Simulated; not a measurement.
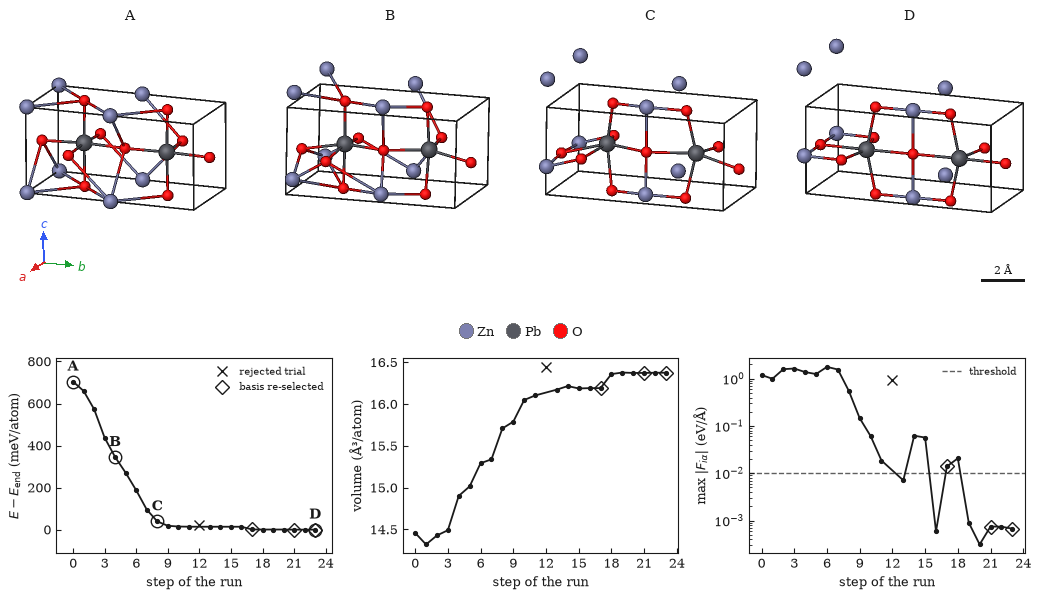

Frames of a relaxation of crystalline ZnPbO3 (built on the cubic perovskite type), marked on the history of the run. A ball-and-stick model of the cell of the calculation, seen slightly off an axis.

Case: shaken.

The calculation used DFT, PBEsol, plane waves, PAW.

Input
```yaml
crystal:
  lattice:
    - [4.1723662579, -0.0250942692, 0.0238995062]
    - [-0.0501885384, 8.3397904862, -0.0240409021]
    - [0.0238995062, -0.012020451, 4.1558543449]
  atoms:
    - { symbol: Zn, position: [-0.0008015566, 0.0060449276, 0.0034046411] }
    - { symbol: Pb, position: [0.4955554666, 0.2505044648, 0.5049162684] }
    - { symbol: O, position: [0.4935994321, 0.2530798995, -0.0015088781] }
    - { symbol: O, position: [0.5025317397, 0.0005301843, 0.4871729659] }
    - { symbol: O, position: [-0.0036580096, 0.2523126224, 0.4856622225] }
    - { symbol: Zn, position: [-0.009566212, 0.5018195143, -0.0028539934] }
    - { symbol: Pb, position: [0.5001676725, 0.7447694049, 0.498256647] }
    - { symbol: O, position: [0.5016200768, 0.7501192182, -0.0071188215] }
    - { symbol: O, position: [0.5093251863, 0.49637527, 0.4943655734] }
    - { symbol: O, position: [0.0118194547, 0.7451000986, 0.5035717467] }
kpoints:
  mp_grid: { grid: [4, 2, 4] }
hamiltonian:
  xc: pbesol
scf:
  occupations: { method: fermi_dirac, width: 0.05 }
relax:
  f_tol: 0.01
  cell: {}
  max_steps: 120
output:
  write_density: true
  write_potential: true
  elf: true
  volumetric_format: npy
```

Launched with:
```bash
dft run input.yaml --threads 2 --pin off --max-ram 2211MiB --backend cpu --events-out ev --progress --plain --runs-dir out
```

Question: What happens along the run?

Answer: The largest moves relative to the cell, 1.88 Å, are those of Zn1 and Zn6. Zn1 goes roughly along +c. Largest moves by element: Zn 1.88 Å, O 0.56 Å, Pb 0.36 Å. The drawn cell changes as follows: a 4.173 → 4.214 Å (+1.0 %), b 8.340 → 9.224 Å (+10.6 %), c 4.156 → 4.213 Å (+1.4 %), α 90.3° → 90.2°, β 89.3° → 90.0°, γ 90.7° → 90.4°; the volume changes by +13.2 %. Some distances before and after: Zn1–O3 2.898 → 4.073 Å, Zn1–O10 3.020 → 1.856 Å, O5–Zn6 2.916 → 4.075 Å, Zn6–O10 2.893 → 4.037 Å. New near contacts form: Zn1–O5 (2.86 → 1.86 Å). Among the angles between lasting bonds that change: Pb7–O10–Pb7 178.8° → 155.9°, O3–Pb2–O3 178.7° → 155.8°, O8–Pb7–O8 177.5° → 155.8°. Within 0.06 Å the space group is P1 at the start and C2/c at the end; at a tighter tolerance it can be lower. The energy falls by 704 meV per atom in 19 accepted moves (23 points after the start). The largest force component goes from 1.2 to 0.00067 eV/Å. Pressure: −0.84 GPa at the start and 0.00 GPa at the end. The line search rejected the trial step at point 12 of the run, counted from 0. At 3 points the geometry stayed and the basis and grid were re-selected for the new cell (energy shift of 12.7 meV per atom at most each time). The run took 4.7 min on 2 threads of Arm Neoverse V2, with other jobs on the host, peak memory 0.49 GiB. Energy changes below include the shifts from bases selected anew. From step 0 to 4: Zn atoms move most (0.76 Å), volume +3.1 %, energy −359 meV per atom. From step 4 to 8: Zn atoms move most (0.68 Å), volume +5.4 %, energy −306 meV per atom. From step 8 to 23: Zn atoms move most (0.62 Å), volume +4.2 %, energy −39.1 meV per atom.

Limits of the set-up: the k-point mesh may be coarse for a cell with partly filled bands.
